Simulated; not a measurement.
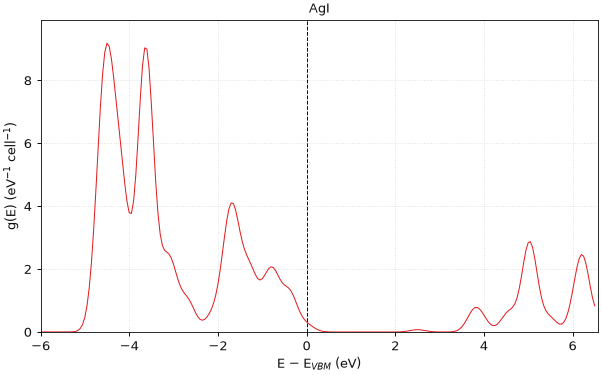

Density of states. Energies are counted from the top of the valence band. The curve is built from the levels of the k mesh with Gaussians 0.4 eV wide, which also blur the band edges.

Calculation on AgI, space group F-43m (No. 216), 2 atoms in the cell, zincblende type, hydrostatic strain −0.5%.

Level of theory: DFT, HSE06, plane waves, PAW, no spin polarisation, 4×4×4 k mesh, 420 eV cutoff.

Q: Metal or insulator, going by the density of states?

A: There is a gap; over the k points computed it is 2.50 eV (direct among those points).

Q: How wide is the upper valence band?

A: The upper group of valence states starts about 4.7 eV under the valence-band top, with a gap beneath it; it holds about 16 electrons a cell.

Spin-orbit coupling is left out, which matters for I.

Timing: the HSE06 single point behind this (2 atoms in its input) took 55 s of wall time on 2 threads of Arm Neoverse N1, with a peak memory of 0.93 GiB. The host was shared, and the program was a development build.
